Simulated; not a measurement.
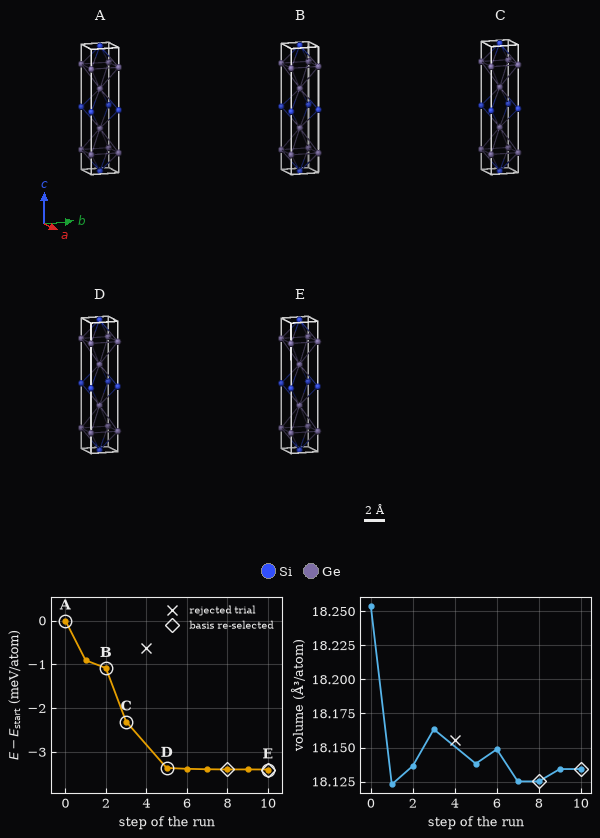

Frames of a relaxation of a crystal of SiGe₂ (a generated structure, set up in I4/mmm), marked on the history of the run. A ball-and-stick model of the conventional cell (2 times the calculation's cell), seen slightly off an axis. Lengths and directions refer to the drawn axes.

Level of theory: DFT PBE, scalar-relativistic, plane waves, PAW. Settings: plane-wave cutoff 420 eV; k-point mesh 22 × 22 × 22; occupations gaussian; smearing width 0.1 eV; no spin polarisation; cell and atoms relaxed; force threshold 0.01 eV/Å; at most 80 steps.

Q: Describe the path.

A: After 7 accepted moves (10 points after the start) the energy has fallen by 3.4 meV per atom. The largest force component goes from 0.077 to 0.00017 eV/Å. Pressure: −0.54 GPa at the start and 0.00 GPa at the end. The line search rejected the trial step at point 4 of the run, counted from 0. At 2 points the geometry stayed and the basis and grid were re-selected for the new cell (energy shift of less than 0.05 meV per atom at most each time). The largest moves relative to the cell, 0.024 Å, are those of Ge atoms. Si stays in place. The volume changes by −0.7 %, with a = b 2.926 → 2.859 Å (−2.3 %), c 12.790 → 13.314 Å (+4.1 %). Some distances before and after: Ge–Ge 3.127 → 3.207 Å, Ge–Ge 2.926 → 2.859 Å, Ge–Si 2.895 → 2.903 Å. The space group stays I4/mmm (No. 139). Energy changes below include the shifts from bases selected anew. From step 0 to 2: Ge atoms move most (0.02 Å), volume −0.6 %, energy −1.1 meV per atom. From step 2 to 3: volume +0.1 %, energy −1.2 meV per atom. From step 3 to 5: volume −0.1 %, energy −1.1 meV per atom. From step 5 to 10: energy 0.0 meV per atom.

```tsv
step	E − E(0), meV/atom	largest force component, eV/Å	pressure, GPa	volume, Å³/atom	note
0	0.00	0.0773	-0.54	18.254	
1	-0.91	0.0111	0.08	18.123	
2	-1.08	0.0152	0.04	18.136	
3	-2.31	0.0011	-0.08	18.163	
4	-0.63	0.0539	-0.26	18.156	rejected
5	-3.36	0.0157	-0.05	18.138	
6	-3.38	0.0043	-0.05	18.149	
7	-3.39	0.0004	0.03	18.125	
8	-3.40	0.0004	0.04	18.125	same geometry, new basis
9	-3.40	0.0002	0.00	18.134	
10	-3.40	0.0002	0.00	18.134	same geometry, new basis
```

Timing: the PBE cell relaxation behind this (3 atoms in its input) took 12 min on one thread of Arm Neoverse V1, with a peak memory of 1.1 GiB. Command: `dft run input.yaml --threads 1 --pin off --max-ram 2560MiB --backend cpu --events-out ev --progress --plain --runs-dir out`. The host was shared, so the time is rough. The program was a development build.
